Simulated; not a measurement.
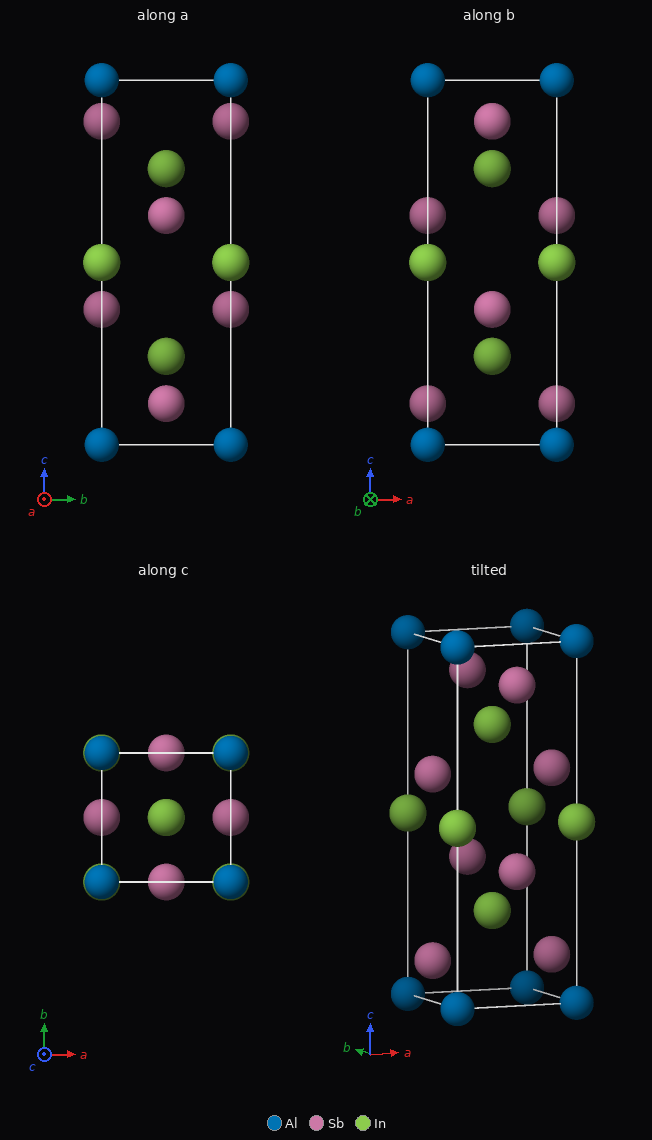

Spheres-only drawing of the structure, looking along the a axis, along the b axis, along the c axis and slightly off an axis. The edges of the conventional unit cell are marked.

Lattice parameters: a = 4.567 Å, b = 4.567 Å, c = 12.906 Å, α = 90.00°, β = 90.00°, γ = 90.00°.

Convert the drawing into a table of Wyckoff sites, with free fractional coordinates to two decimals.

Space group P-4m2 (No. 115).
| atom | site | x | y | z |
| --- | --- | --- | --- | --- |
| Al | 1a | 0.00 | 0.00 | 0.00 |
| Sb | 2g | 0.00 | 0.50 | 0.11 |
| In | 2f | 0.50 | 0.50 | 0.24 |
| Sb | 2g | 0.50 | 0.00 | 0.37 |
| In | 1d | 0.00 | 0.00 | 0.50 |

Provenance: a structure type filled with these elements by a generator (whether the compound takes this form wasn't checked). Earlier steps of the study, as a rule a relaxation of our own, may have changed the cell and positions, so they can lie some per cent off the listed ones. A calculation with the program used it as input.

The HSE06 single point behind this (8 atoms in its input) took 1.8 min of wall time on 4 threads of Intel Xeon 6975P-C (Granite Rapids), with a peak memory of 4.9 GiB. The host was shared, so the time is rough. The program was a development build.
